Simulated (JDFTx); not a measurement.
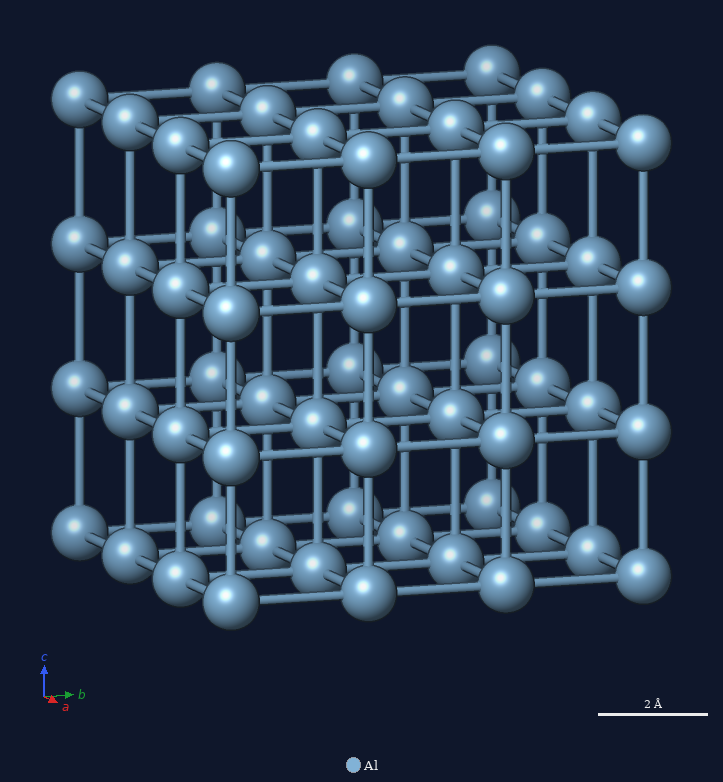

**Figure 1.** The starting structure (ball-and-stick view of the cell of the calculation, repeated 3 × 3 × 3, seen slightly off an axis). An atom can appear more than once, as a periodic image.

**Geometry relaxation of Al**

System: Al (1 atom in the cell).
Method: Kohn-Sham DFT of a periodic cell, PBEsol, PseudoDojo-SR-PBEsol-0.4-stringent, spin-polarised (JDFTx 1.7.0 (patched build)).

The structure was built on a prototype by a generator; it need not be a known phase. It belongs to a series of runs on one base structure; here: relaxed cell strained by -0.01 in Voigt component 1.

Input file:
```
lattice \
    5.0465150985     0.0000000000     0.0000000000 \
    0.0000000000     5.0974899985     0.0000000000 \
    0.0000000000     0.0000000000     5.0974899985
coords-type Lattice
ion Al     0.0000000000     0.0000000000     0.0000000000 1

ion-species pseudo/Al.upf
elec-cutoff 26
elec-ex-corr gga-PBEsol
kpoint-folding 5 5 5
elec-smearing Cold 0.0018374661
elec-n-bands 6
spintype z-spin
initial-magnetic-moments Al 0.27
elec-initial-magnetization 0.27 no
electronic-SCF nIterations 100 energyDiffThreshold 1e-10
electronic-minimize nIterations 30 energyDiffThreshold 1e-7
forces-output-coords Cartesian
ionic-minimize nIterations 20 energyDiffThreshold 1e-8 knormThreshold 2e-5

dump-name run.$VAR
dump End Ecomponents EigStats BandEigs Kpoints Forces Stress
```

Hardware: 1 thread of Arm Neoverse V1, 24 GiB of memory available, shared host.

Launch command:
```bash
jdftx -c 1 -i Al.in -o Al.out
```

Output:
```
*************** JDFTx 1.7.0 (patched build) ***************

Input parsed successfully to the following command list (including defaults):
[... the input with its defaults ...]

---------- Setting up symmetries ----------

Found 16 point-group symmetries of the bravais lattice
Found 16 space-group symmetries with basis
Applied RMS atom displacement 0 bohrs to make symmetries exact.

---------- Initializing the Grid ----------
R =
[      5.04652            0            0  ]
[            0      5.09749            0  ]
[            0            0      5.09749  ]
unit cell volume = 131.131
G =
[    1.24505          0          0  ]
[          0     1.2326          0  ]
[          0          0     1.2326  ]
Minimum fftbox size, Smin = [  24  24  24  ]
Chosen fftbox size, S = [  24  24  24  ]

---------- Exchange Correlation functional ----------
Initalized PBEsol GGA exchange.
Initalized PBEsol GGA correlation.

---------- Setting up pseudopotentials ----------
Width of ionic core gaussian charges (only for fluid interactions / plotting) set to 0

Reading pseudopotential file 'pseudo/Al.upf':
  'Al' pseudopotential, 'PBESOL' functional
  Generated using ONCVPSP code by D. R. Hamann
  3 valence electrons, 2 orbitals, 6 projectors, 1001 radial grid points, with lMax = 2
    3S    l: 0   occupation:  2.0   eigenvalue: -0.283523
    3P    l: 1   occupation:  1.0   eigenvalue: -0.098840
  Core radius for overlap checks: 1.74 bohrs.

Initialized 1 species with 1 total atoms.

Folded 1 k-points by 5x5x5 to 125 k-points.

---------- Setting up k-points, bands, fillings ----------
Reduced to 18 k-points under symmetry.
Computing the number of bands and number of electrons
Calculating initial fillings.
nElectrons:   3.000000   nBands: 6   nStates: 36

----- Setting up reduced wavefunction bases (one per k-point) -----
average nbasis = 830.184 , ideal nbasis = 830.345

---------- Setting up ewald sum ----------
Optimum gaussian width for ewald sums = 2.026803 bohr.
Real space sum over 1331 unit cells with max indices [  5  5  5  ]
Reciprocal space sum over 1331 terms with max indices [  5  5  5  ]

---------- Allocating electronic variables ----------
Initializing wave functions:  linear combination of atomic orbitals
Note: number of bands (6) exceeds available atomic orbitals (4)
Al (M=0.27) pseudo-atom majority spin occupations:   s ( 1 )  p ( 0.64 )
Al (M=0.27) pseudo-atom minority spin occupations:   s ( 1 )  p ( 0.36 )
	FillingsUpdate:  mu: +0.214795583  nElectrons: 3.000000  magneticMoment: [ Abs: 0.05625  Tot: +0.05625 ]
LCAOMinimize: Iter:   0  F: -2.0669091560784443  |grad|_K: -5.767e-05  alpha:  1.000e+00
LCAOMinimize: 	Bad step direction: g.d > 0.
LCAOMinimize: 	Undoing step.
LCAOMinimize: 	Step failed along negative gradient direction.
LCAOMinimize: Ended unconverged: the gradient foretells a decrease by 2.2e-06. (Stopping)

-------- Electronic minimization -----------
Will mix electronic density at each iteration.
	FillingsUpdate:  mu: +0.214795583  nElectrons: 3.000000  magneticMoment: [ Abs: 0.05625  Tot: +0.05625 ]
	FillingsUpdate:  mu: +0.209278601  nElectrons: 3.000000  magneticMoment: [ Abs: 0.05625  Tot: +0.05625 ]
SCF: Cycle:  0   F: -2.085224858389166   dF: -1.832e-02   |Residual|: 1.101e-02   |deigs|: 3.785e-01
	FillingsUpdate:  mu: +0.209487307  nElectrons: 3.000000  magneticMoment: [ Abs: 0.03852  Tot: +0.03851 ]
SCF: Cycle:  1   F: -2.085372318560801   dF: -1.475e-04   |Residual|: 6.756e-03   |deigs|: 9.208e-03
	FillingsUpdate:  mu: +0.209961804  nElectrons: 3.000000  magneticMoment: [ Abs: 0.01118  Tot: +0.01089 ]
SCF: Cycle:  2   F: -2.085384008374066   dF: -1.169e-05   |Residual|: 6.575e-04   |deigs|: 2.894e-03
	FillingsUpdate:  mu: +0.209948024  nElectrons: 3.000000  magneticMoment: [ Abs: 0.00882  Tot: +0.00882 ]
SCF: Cycle:  3   F: -2.085384655878780   dF: -6.475e-07   |Residual|: 3.349e-04   |deigs|: 8.994e-04
	FillingsUpdate:  mu: +0.209958599  nElectrons: 3.000000  magneticMoment: [ Abs: 0.00488  Tot: +0.00487 ]
SCF: Cycle:  4   F: -2.085385012008726   dF: -3.561e-07   |Residual|: 1.431e-04   |deigs|: 6.525e-04
	FillingsUpdate:  mu: +0.209966904  nElectrons: 3.000000  magneticMoment: [ Abs: 0.00183  Tot: +0.00182 ]
SCF: Cycle:  5   F: -2.085385101139676   dF: -8.913e-08   |Residual|: 5.384e-05   |deigs|: 5.957e-04
	FillingsUpdate:  mu: +0.209965550  nElectrons: 3.000000  magneticMoment: [ Abs: 0.00080  Tot: +0.00080 ]
SCF: Cycle:  6   F: -2.085385119388882   dF: -1.825e-08   |Residual|: 2.480e-05   |deigs|: 5.310e-04
	FillingsUpdate:  mu: +0.209964744  nElectrons: 3.000000  magneticMoment: [ Abs: 0.00025  Tot: +0.00024 ]
SCF: Cycle:  7   F: -2.085385125499060   dF: -6.110e-09   |Residual|: 9.422e-06   |deigs|: 5.428e-04
	FillingsUpdate:  mu: +0.209964557  nElectrons: 3.000000  magneticMoment: [ Abs: 0.00005  Tot: +0.00005 ]
SCF: Cycle:  8   F: -2.085385126552603   dF: -1.054e-09   |Residual|: 3.265e-06   |deigs|: 4.527e-04
	FillingsUpdate:  mu: +0.209964420  nElectrons: 3.000000  magneticMoment: [ Abs: 0.00001  Tot: +0.00001 ]
SCF: Cycle:  9   F: -2.085385126905166   dF: -3.526e-10   |Residual|: 1.297e-06   |deigs|: 9.807e-04
	FillingsUpdate:  mu: +0.209964324  nElectrons: 3.000000  magneticMoment: [ Abs: 0.00000  Tot: +0.00000 ]
SCF: Cycle: 10   F: -2.085385126973804   dF: -6.864e-11   |Residual|: 2.789e-07   |deigs|: 2.827e-04
	FillingsUpdate:  mu: +0.209964330  nElectrons: 3.000000  magneticMoment: [ Abs: 0.00000  Tot: +0.00000 ]
SCF: Cycle: 11   F: -2.085385127000559   dF: -2.675e-11   |Residual|: 1.239e-07   |deigs|: 1.865e-04
SCF: Converged (|Delta E|<1.000000e-10 for 2 iters).

Setting wave functions to eigenvectors of Hamiltonian

# Stress tensor in Cartesian coordinates [Eh/a0^3]:
[ -3.63786e-05            0            0  ]
[            0 -1.48065e-05            0  ]
[            0            0 -1.48065e-05  ]

# Ionic positions in lattice coordinates:
ion Al   0.000000000000000   0.000000000000000   0.000000000000000 1

# Forces in Cartesian coordinates:
force Al  -0.000000000000000   0.000000000000000   0.000000000000000 1

# Energy components:
   Eewald =       -2.5130498420047438
       EH =        0.0146014106456674
     Eloc =        0.0055921854607736
      Enl =        0.4363525386913860
      Exc =       -1.0518083640111893
 Exc_core =        0.2212803872272212
       KE =        0.8016945721826582
-------------------------------------
     Etot =       -2.0853371118082267
       TS =        0.0000480151923325
-------------------------------------
        F =       -2.0853851270005590

IonicMinimize: Iter:   0  F: -2.085385127000559  |grad|_K:  0.000e+00
IonicMinimize: Converged (|grad|_K<2.000000e-05).

#--- Lowdin population analysis ---
# oxidation-state Al +0.024
# magnetic-moments Al +0.000

Dumping 'run.eigStats' ...
	eMin: -0.143514 at state 0 ( [ +0.000000 +0.000000 +0.000000 ] spin 1 )
	HOMO: +0.209200 at state 32 ( [ +0.400000 +0.000000 +0.400000 ] spin -1 )
	mu  : +0.209964
	LUMO: +0.233214 at state 11 ( [ +0.200000 +0.400000 +0.400000 ] spin 1 )
	eMax: +0.852270 at state 23 ( [ +0.000000 +0.400000 +0.400000 ] spin -1 )
	HOMO-LUMO gap: +0.024014
	Optical gap  : +0.049926 at state 5 ( [ +0.000000 +0.400000 +0.400000 ] spin 1 )
Done!
```

Results in brief:

```tsv
quantity	value
outcome	converged
space group (tolerance 0.01 Å)	P4/mmm (123)
electrons treated	3
free energy	−56.7462 eV
gap on the k-point mesh	none (metallic)
net moment of the cell	0.00 μB
integrated absolute moment	0.00 μB
pressure	0.65 GPa
final volume	19.43 Å³
largest force (length of the vector)	under 0.001 eV/Å
wall time	5.5 s
peak memory	0.05 GiB
```

Remarks:

Points of doubt noted for this run: coarse mesh.
